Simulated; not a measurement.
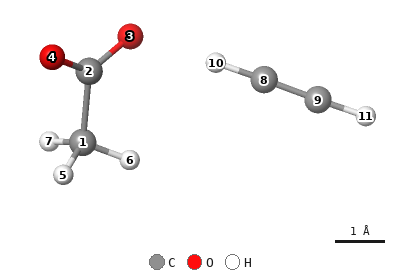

Starting structure of C4H5O2 (charge −1). A ball-and-stick model, seen at a tilt.

The run prepares the start of a later molecular dynamics calculation, from a guessed geometry.

The calculation used UKS B3LYP/STO-3G.

The input:
```yaml
crystal:
  periodic: [false, false, false]
  atoms:
    - { symbol: C, position_ang: [-0.2274, 0.5801, -1.671] }
    - { symbol: C, position_ang: [1.0022, -0.3646, -1.37] }
    - { symbol: O, position_ang: [0.8331, -1.1871, -0.4515] }
    - { symbol: O, position_ang: [2.0016, -0.2018, -2.0793] }
    - { symbol: H, position_ang: [0.1144, 1.5057, -2.1314] }
    - { symbol: H, position_ang: [-0.7733, 0.7977, -0.753] }
    - { symbol: H, position_ang: [-0.8963, 0.067, -2.3629] }
    - { symbol: C, position_ang: [-0.3021, -0.4804, 2.1804] }
    - { symbol: C, position_ang: [-0.7367, -0.1192, 3.2333] }
    - { symbol: H, position_ang: [0.0766, -0.7863, 1.2315] }
    - { symbol: H, position_ang: [-1.0922, 0.1889, 4.1738] }
total_charge: -1
magnetization:
  spin_polarized: true
basis:
  gaussian: { orbitals: STO-3G }
hamiltonian:
  xc: b3lyp
relax:
  f_tol: 0.02
  max_steps: 40
output:
  orbitals: {}
```

Command:
```bash
dft run input.yaml --threads 1 --pin off --max-ram 2048MiB --backend cpu --events-out ev --progress --plain --runs-dir out
```

### Where does the relaxation end?

Over 23 accepted moves (30 points after the start) the energy falls by 33.3 kcal/mol. Largest force component: 5.1 eV/Å at the start, 0.01 eV/Å at the end. The line search rejected the trial steps at points 10, 16, 17, 19, 20, 28, 29 of the run, counted from 0. The forces were under the threshold at step 15 (counted from 0), but the run went on from there. The largest move after the best rigid fit is that of H7, 1.35 Å. Largest moves by element: H 1.35 Å, O 0.58 Å, C 0.52 Å. Some distances before and after: O3–H10 1.888 → 1.254 Å, C8–H10 1.066 → 1.317 Å, C2–O3 1.244 → 1.343 Å, C1–C2 1.580 → 1.621 Å. New bonds form: O3–H10 (1.89 → 1.25 Å). Bond angles that change, for instance: O3–C2–O4 128.3° → 125.1°, C2–C1–H7 108.5° → 111.0°, C1–C2–O4 116.2° → 118.6°. Among other motions, groups turn about C1–C2 by about 25°.

Step by step:

| step | E − E(0), kcal/mol | largest force component, eV/Å | note |
| --- | --- | --- | --- |
| 0 | 0.00 | 5.0710 |  |
| 1 | -22.26 | 2.4921 |  |
| 2 | -27.16 | 1.4838 |  |
| 3 | -29.36 | 1.1038 |  |
| 4 | -31.80 | 0.4839 |  |
| 5 | -32.55 | 0.2897 |  |
| 6 | -32.83 | 0.2890 |  |
| 7 | -32.95 | 0.1927 |  |
| 8 | -33.01 | 0.1233 |  |
| 9 | -33.09 | 0.0362 |  |
| 10 | -33.08 | 0.1898 | rejected |
| 11 | -33.11 | 0.0254 |  |
| 12 | -33.12 | 0.1545 |  |
| 13 | -33.15 | 0.0650 |  |
| 14 | -33.15 | 0.0621 |  |
| 15 | -33.18 | 0.0187 |  |
| 16 | -32.86 | 0.5123 | rejected |
| 17 | -33.17 | 0.1762 | rejected |
| 18 | -33.20 | 0.0334 |  |
| 19 | -33.19 | 0.1754 | rejected |
| 21 | -33.21 | 0.0085 |  |
| 22 | -33.22 | 0.0375 |  |
| 23 | -33.22 | 0.0938 |  |
| 24 | -33.23 | 0.0428 |  |
| 25 | -33.24 | 0.0118 |  |
| 26 | -33.25 | 0.0391 |  |
| 27 | -33.25 | 0.0448 |  |
| 28 | -33.23 | 0.1063 | rejected |
| 29 | -33.25 | 0.0712 | rejected |
| 30 | -33.25 | 0.0102 |  |

Final geometry:

```xyz
11

C    -0.2128    0.6301   -1.2879
C     1.0346   -0.4046   -1.3017
O     1.2989   -1.0340   -0.1449
O     1.6845   -0.5628   -2.3882
H    -0.3244    1.0953   -2.2800
H    -0.0603    1.4243   -0.5410
H    -1.1515    0.1141   -1.0337
C    -0.2526   -0.4274    1.8122
C    -0.9565   -0.1739    2.7667
H     0.5228   -0.7144    0.7865
H    -1.5828    0.0534    3.6119
```

After the run, drawn alike:

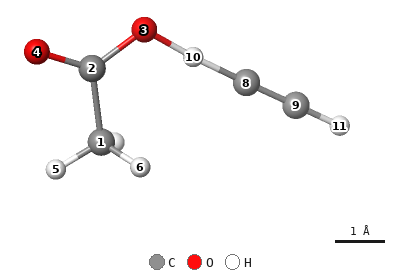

Limits of the set-up: STO-3G is a minimal basis, so the numbers are rough.

Timing: the B3LYP/STO-3G relaxation behind this (11 atoms in its input) needed 1.8 min of wall time on one thread of Arm Neoverse V1, with a peak memory of 0.13 GiB. The host was shared, so the time is rough. The program was a development build.
